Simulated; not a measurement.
## Run report: CdSe, band-structure calculation (part 2 of 2)

CdSe (4 atoms in the cell); DFT, r2SCAN with spin-orbit coupling, plane waves, PAW; cutoff 500 eV, 12×12×4 k-mesh, Fermi–Dirac smearing of 0.02 eV. The structure was built on a prototype by a generator. The geometry comes from this level: r2SCAN (a point of a series of strains). It belongs to a series of runs on one base structure; here: uniaxial_z strain +1.0%.

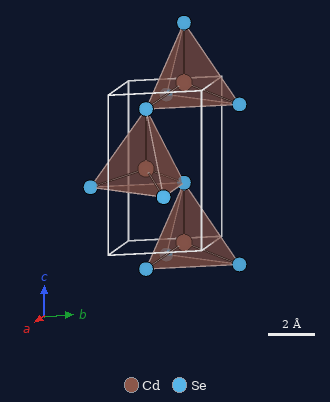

**Figure 1.** The input geometry (polyhedral view of the cell of the calculation, seen slightly off an axis; polyhedra are completed across the faces of the cell). An atom can appear more than once, as a periodic image.

File rho_z.tsv, continued
```
3.044268	9.464025e-1	0.000000e0	0.000000e0	0.000000e0	0.000000e0
3.176628	9.935992e-1	0.000000e0	0.000000e0	0.000000e0	0.000000e0
3.308987	1.160310e0	0.000000e0	0.000000e0	0.000000e0	0.000000e0
3.441347	1.325079e0	0.000000e0	0.000000e0	0.000000e0	0.000000e0
3.573706	1.376728e0	0.000000e0	0.000000e0	0.000000e0	0.000000e0
3.706066	1.265221e0	0.000000e0	0.000000e0	0.000000e0	0.000000e0
3.838425	1.021596e0	0.000000e0	0.000000e0	0.000000e0	0.000000e0
3.970785	7.259634e-1	0.000000e0	0.000000e0	0.000000e0	0.000000e0
4.103144	4.589071e-1	0.000000e0	0.000000e0	0.000000e0	0.000000e0
4.235504	2.667992e-1	0.000000e0	0.000000e0	0.000000e0	0.000000e0
4.367863	1.536676e-1	0.000000e0	0.000000e0	0.000000e0	0.000000e0
4.500223	9.726575e-2	0.000000e0	0.000000e0	0.000000e0	0.000000e0
4.632582	7.229431e-2	0.000000e0	0.000000e0	0.000000e0	0.000000e0
4.764942	6.357607e-2	0.000000e0	0.000000e0	0.000000e0	0.000000e0
4.897301	6.458605e-2	0.000000e0	0.000000e0	0.000000e0	0.000000e0
5.029661	7.298033e-2	0.000000e0	0.000000e0	0.000000e0	0.000000e0
5.162020	8.820998e-2	0.000000e0	0.000000e0	0.000000e0	0.000000e0
5.294380	1.108648e-1	0.000000e0	0.000000e0	0.000000e0	0.000000e0
5.426739	1.414622e-1	0.000000e0	0.000000e0	0.000000e0	0.000000e0
5.559099	1.884030e-1	0.000000e0	0.000000e0	0.000000e0	0.000000e0
5.691458	2.745283e-1	0.000000e0	0.000000e0	0.000000e0	0.000000e0
5.823818	4.381005e-1	0.000000e0	0.000000e0	0.000000e0	0.000000e0
5.956177	7.128944e-1	0.000000e0	0.000000e0	0.000000e0	0.000000e0
6.088537	1.050031e0	0.000000e0	0.000000e0	0.000000e0	0.000000e0
6.220896	1.276527e0	0.000000e0	0.000000e0	0.000000e0	0.000000e0
6.353256	1.252830e0	0.000000e0	0.000000e0	0.000000e0	0.000000e0
6.485615	1.069520e0	0.000000e0	0.000000e0	0.000000e0	0.000000e0
6.617974	9.464025e-1	0.000000e0	0.000000e0	0.000000e0	0.000000e0
6.750334	9.935992e-1	0.000000e0	0.000000e0	0.000000e0	0.000000e0
6.882693	1.160310e0	0.000000e0	0.000000e0	0.000000e0	0.000000e0
7.015053	1.325079e0	0.000000e0	0.000000e0	0.000000e0	0.000000e0
```

File v_z.tsv
```
# z_ang	v_es[eV]	v_tot[eV]	b_x[eV]	b_y[eV]	b_z[eV]
# format = dft-planar-average/11
# xc	r2scan
# density_cutoff_ev	2000
# datasets	Cd=:simpson_from_first_knot:soft:shift=0	Se=:simpson_from_first_knot:soft:shift=0
# lattice	4.340723665	-0.000000000	0.000000000
# lattice	-2.170361833	3.759176965	0.000000000
# lattice	0.000000000	0.000000000	7.147412442
# sites	4
# site	48	0.000000000	2.506117977	0.004132935
# site	48	2.170361833	1.253058988	3.577839157
# site	34	0.000000000	2.506117977	2.676146730
# site	34	2.170361833	1.253058988	6.249852952
0.000000	3.009902e0	-8.954067e0	0.000000e0	0.000000e0	0.000000e0
0.132359	3.840020e0	-7.560675e0	0.000000e0	0.000000e0	0.000000e0
0.264719	4.613290e0	-6.046119e0	0.000000e0	0.000000e0	0.000000e0
0.397078	5.421271e0	-4.342997e0	0.000000e0	0.000000e0	0.000000e0
0.529438	6.298064e0	-2.424661e0	0.000000e0	0.000000e0	0.000000e0
0.661797	7.261151e0	-4.173225e-1	0.000000e0	0.000000e0	0.000000e0
0.794157	8.294402e0	1.514410e0	0.000000e0	0.000000e0	0.000000e0
0.926516	9.296536e0	3.034898e0	0.000000e0	0.000000e0	0.000000e0
1.058876	1.009588e1	4.028838e0	0.000000e0	0.000000e0	0.000000e0
1.191235	1.060037e1	4.549358e0	0.000000e0	0.000000e0	0.000000e0
1.323595	1.087169e1	4.883538e0	0.000000e0	0.000000e0	0.000000e0
1.455954	1.093632e1	4.761244e0	0.000000e0	0.000000e0	0.000000e0
1.588314	1.076377e1	4.233130e0	0.000000e0	0.000000e0	0.000000e0
1.720673	1.023997e1	3.317407e0	0.000000e0	0.000000e0	0.000000e0
1.853033	9.315783e0	1.804581e0	0.000000e0	0.000000e0	0.000000e0
1.985392	8.272524e0	1.610391e-1	0.000000e0	0.000000e0	0.000000e0
2.117752	7.407576e0	-1.356965e0	0.000000e0	0.000000e0	0.000000e0
2.250111	6.755584e0	-2.601929e0	0.000000e0	0.000000e0	0.000000e0
2.382471	6.198453e0	-3.771547e0	0.000000e0	0.000000e0	0.000000e0
2.514830	5.597675e0	-4.911391e0	0.000000e0	0.000000e0	0.000000e0
2.647190	4.819759e0	-6.196046e0	0.000000e0	0.000000e0	0.000000e0
2.779549	3.907634e0	-7.589769e0	0.000000e0	0.000000e0	0.000000e0
2.911909	3.025382e0	-8.888733e0	0.000000e0	0.000000e0	0.000000e0
3.044268	2.309679e0	-9.893848e0	0.000000e0	0.000000e0	0.000000e0
3.176628	1.859235e0	-1.056969e1	0.000000e0	0.000000e0	0.000000e0
3.308987	1.801258e0	-1.067919e1	0.000000e0	0.000000e0	0.000000e0
3.441347	2.227596e0	-1.010351e1	0.000000e0	0.000000e0	0.000000e0
3.573706	3.009902e0	-8.954067e0	0.000000e0	0.000000e0	0.000000e0
3.706066	3.840020e0	-7.560675e0	0.000000e0	0.000000e0	0.000000e0
3.838425	4.613290e0	-6.046119e0	0.000000e0	0.000000e0	0.000000e0
3.970785	5.421271e0	-4.342997e0	0.000000e0	0.000000e0	0.000000e0
4.103144	6.298064e0	-2.424661e0	0.000000e0	0.000000e0	0.000000e0
4.235504	7.261151e0	-4.173225e-1	0.000000e0	0.000000e0	0.000000e0
4.367863	8.294402e0	1.514410e0	0.000000e0	0.000000e0	0.000000e0
4.500223	9.296536e0	3.034898e0	0.000000e0	0.000000e0	0.000000e0
4.632582	1.009588e1	4.028838e0	0.000000e0	0.000000e0	0.000000e0
4.764942	1.060037e1	4.549358e0	0.000000e0	0.000000e0	0.000000e0
4.897301	1.087169e1	4.883538e0	0.000000e0	0.000000e0	0.000000e0
5.029661	1.093632e1	4.761244e0	0.000000e0	0.000000e0	0.000000e0
5.162020	1.076377e1	4.233130e0	0.000000e0	0.000000e0	0.000000e0
5.294380	1.023997e1	3.317407e0	0.000000e0	0.000000e0	0.000000e0
5.426739	9.315783e0	1.804581e0	0.000000e0	0.000000e0	0.000000e0
5.559099	8.272524e0	1.610391e-1	0.000000e0	0.000000e0	0.000000e0
5.691458	7.407576e0	-1.356965e0	0.000000e0	0.000000e0	0.000000e0
5.823818	6.755584e0	-2.601929e0	0.000000e0	0.000000e0	0.000000e0
5.956177	6.198453e0	-3.771547e0	0.000000e0	0.000000e0	0.000000e0
6.088537	5.597675e0	-4.911391e0	0.000000e0	0.000000e0	0.000000e0
6.220896	4.819759e0	-6.196046e0	0.000000e0	0.000000e0	0.000000e0
6.353256	3.907634e0	-7.589769e0	0.000000e0	0.000000e0	0.000000e0
6.485615	3.025382e0	-8.888733e0	0.000000e0	0.000000e0	0.000000e0
6.617974	2.309679e0	-9.893848e0	0.000000e0	0.000000e0	0.000000e0
6.750334	1.859235e0	-1.056969e1	0.000000e0	0.000000e0	0.000000e0
6.882693	1.801258e0	-1.067919e1	0.000000e0	0.000000e0	0.000000e0
7.015053	2.227596e0	-1.010351e1	0.000000e0	0.000000e0	0.000000e0
```

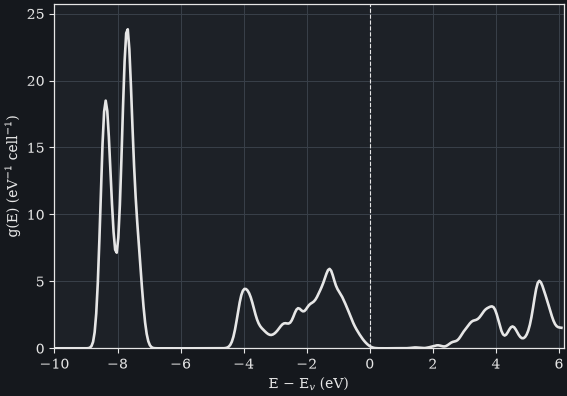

**Figure 2.** Density of states (the curve is built from the levels of the k mesh with Gaussians 0.3 eV wide, which also blur the band edges), with energies from the valence-band top. There is a gap of 0.95 eV on the k-point mesh. Small ripples come from the finite k-point mesh.

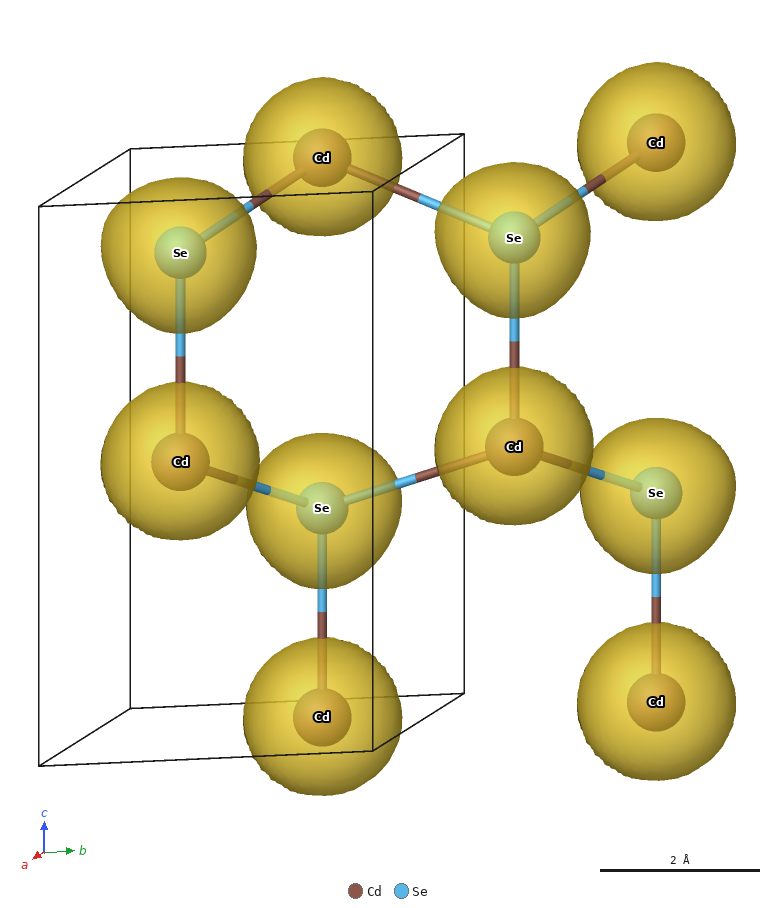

**Figure 3.** Isosurface of the valence pseudo-density at 0.6 e/Å³ (yellow), seen slightly off an axis. Sticks mark near contacts. The outline is the cell set on symmetry axes. At this value the density breaks into separate islands; it holds about 80 % of the electrons treated as valence (semicore included). It is pinched off along the Cd–Se (2.66 Å) contacts. On the grid the lowest density along these lines, outside the cores, is 0.36 e/Å³ (Cd–Se, 2.66 Å). In a PAW calculation such maps are meaningful between the atoms, not at the nuclei.

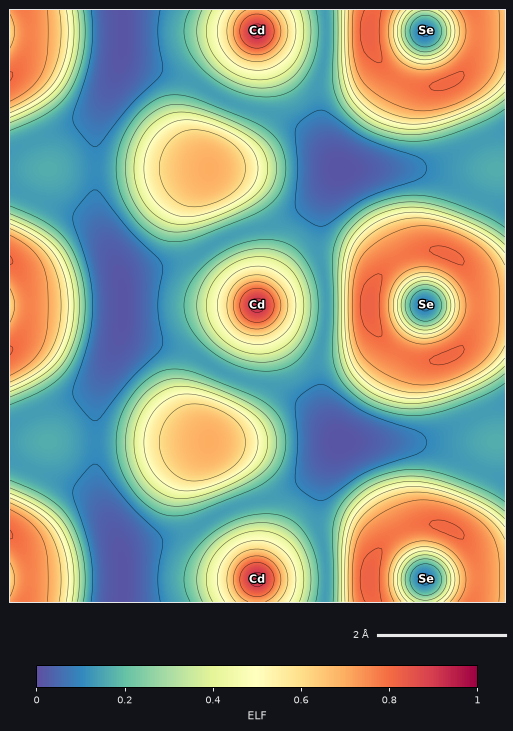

**Figure 4.** ELF on the (11̄0) plane of the conventional cell. Cd–Se (2.67 Å): the ELF peaks at about 0.80 in the valence shell of Se, 0.9 Å from its nucleus, and drops to about 0.15 between the two atoms. The strong features right at Cd lie inside the PAW spheres (semicore, d or f shells) and say nothing about bonding.

This output came from the following input.

Input file
```yaml
crystal:
  lattice:
    - [4.3407236653, 0.0, 0.0]
    - [-2.1703618326, 3.759176965, 0.0]
    - [0.0, 0.0, 7.1474124423]
  atoms:
    - { symbol: Cd, position: [0.3333333333, 0.6666666667, 0.0005782422] }
    - { symbol: Cd, position: [0.6666666667, 0.3333333333, 0.5005782422] }
    - { symbol: Se, position: [0.3333333333, 0.6666666667, 0.3744217578] }
    - { symbol: Se, position: [0.6666666667, 0.3333333333, 0.8744217578] }
kpoints:
  mp_grid: { grid: [12, 12, 4] }
  band_path:
    path:
      - [0.0, 0.0, 0.0]
      - [0.5, 0.0, 0.0]
      - [0.3333333333, 0.3333333333, 0.0]
      - [0.0, 0.0, 0.5]
      - [0.5, 0.0, 0.5]
      - [0.3333333333, 0.3333333333, 0.5]
    npoints: 1
hamiltonian:
  xc: r2scan
scf:
  occupations: { method: fermi_dirac, width: 0.02 }
  n_extra_bands: 10
magnetization:
  noncollinear: true
  spin_orbit: true
output:
  forces: true
  stress: true
  eigenvalues: true
  write_density: true
  write_potential: true
  elf: true
  volumetric_format: npy
```

Key numbers

| quantity | value |
| --- | --- |
| outcome | converged |
| space group (tolerance 0.01 Å) | P6₃mc (186) |
| electrons treated | 72 |
| free energy | −27472.9489 eV |
| Fermi energy | 7.279 eV |
| gap on the k-point mesh | 0.95 eV |
| net moment of the cell | 0.00 μB |
| integrated absolute moment | 0.00 μB |
| pressure | −0.55 GPa |
| largest force (length of the vector) | 0.002 eV/Å |
| hardware | 1 × NVIDIA H100 80GB HBM3, 2 threads of AMD EPYC (Zen 3), 1656 GiB of memory available, shared host |
| wall time | 13 s (CPU time 14 s) |
| peak memory | 1.8 GiB |
